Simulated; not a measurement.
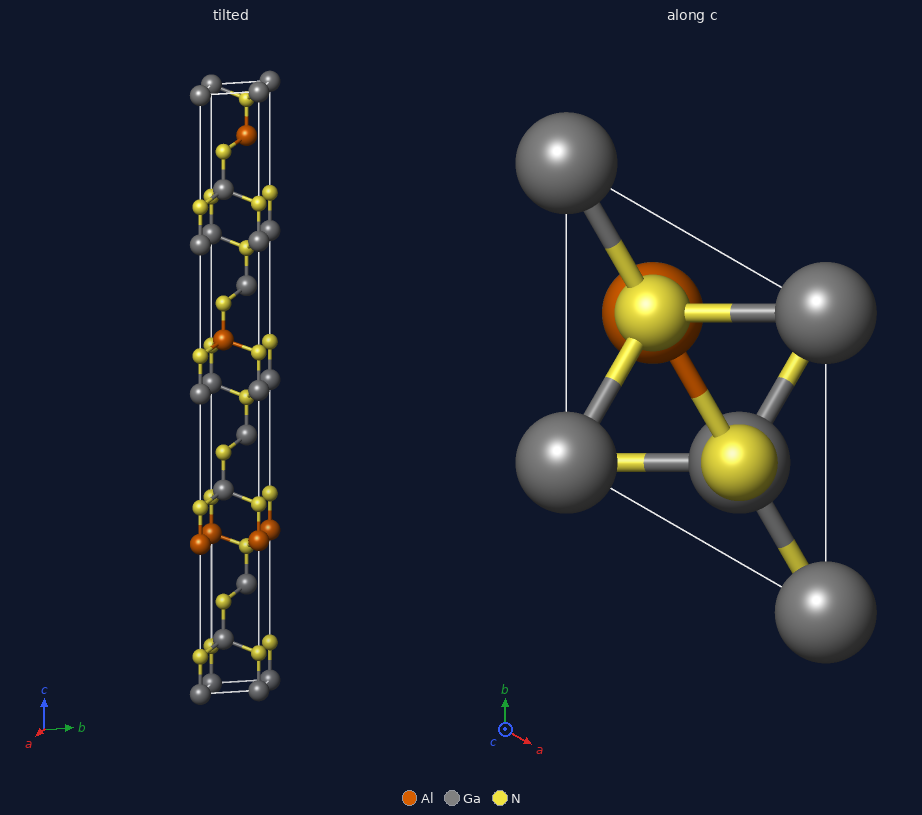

Figure: ball-and-stick view slightly off an axis and along the c axis. One conventional unit cell is framed, with atoms on its boundary repeated.

AlGa$_{3}$N$_{4}$, space group R3m (No. 160), a = 3.15 Å, b = 3.15 Å, c = 30.89 Å, α = 90.00°, β = 90.00°, γ = 120.00°.

The calculation: DFT, r2SCAN+rVV10, plane waves, PAW, with a kinetic-energy cutoff of 500 eV, k-points about 0.29 Å⁻¹ apart, Fermi-Dirac smearing of 0.03 eV, no spin polarisation.

> What is the electronic character?

A semiconductor at this level, with a gap of 2.62 eV, direct.

Its origin is a structure type filled with these elements by a generator (whether the compound takes this form wasn't checked). The geometry was optimised with DFT, r2SCAN+rVV10, plane waves, PAW.

Timing: the r2SCAN+rVV10 relaxation behind this (8 atoms in its input) took 89 s on 4 threads of AMD EPYC (Zen 3), with a peak memory of 0.83 GiB. The host was shared, so the time is rough. The program was a development build.
